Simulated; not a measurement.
System: KYO₂, space group R-3m (No. 166), 4 atoms in the primitive cell, relaxed with r2SCAN; a = 3.456 Å, c = 18.582 Å (hexagonal axes). Starting point: PBE, built-in PAW set, no spin polarisation, no spin-orbit coupling, 6×6×6 k mesh, 420 eV cutoff, fixed occupations. Many-body step: G0W0 with empty bands 191, screening cutoff 120 eV and frequency treatment contour deformation.

In PBE the smallest gap over these k points is 4.06 eV, with direct gaps of 4.30 eV at F, 4.30 eV at Γ and 5.35 eV at L.

What does G0W0 give?

Over the k points that were corrected, the smallest gap goes from 4.06 eV in PBE (Γ to F) to 5.78 eV in G0W0 (direct at Γ), a change of +1.72 eV (+42 %). Counted from the valence top, the lowest empty level moves by +1.77 eV at F, +1.48 eV at Γ and +1.92 eV at L; over the 32 points that were corrected the shifts run from +1.48 to +1.95 eV: a spread of 0.47 eV on a mean of 1.81 eV, so one scissor shift describes this level only roughly. The top filled level also moves against the valence top, by −0.11 eV at (0.00, 0.33, −0.33). The quasiparticle weight (renormalisation factor) lies between 0.75 and 0.84 for the top filled and first empty levels.

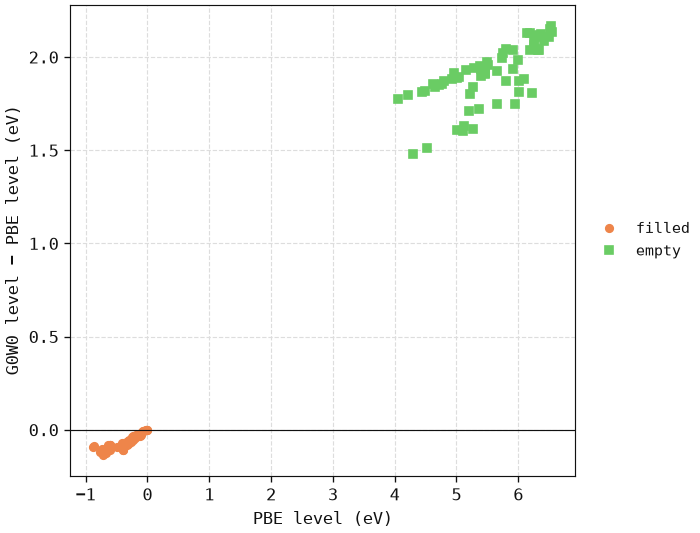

Change of each level from PBE to G0W0 against its PBE energy, both sets counted from their own valence top.

| k point | PBE direct gap (eV) | G0W0 direct gap (eV) |
| --- | --- | --- |
| F | 4.30 | 6.12 |
| Γ | 4.30 | 5.78 |
| L | 5.35 | 7.34 |

The cell was built by a generator and needn't be a form met in nature. Bands, cutoffs and mesh are finite, so these values aren't at the basis limit.

Run time: the run behind this (4 atoms in its input) took 9.9 min of wall time on 2 threads of Intel Xeon 6975P-C (Granite Rapids). Launch command: `dft run input.yaml --threads 2 --pin off --max-ram 2211MiB --backend cpu --events-out ev --progress --plain --runs-dir out`. The host was shared with other jobs. The program was a development build.
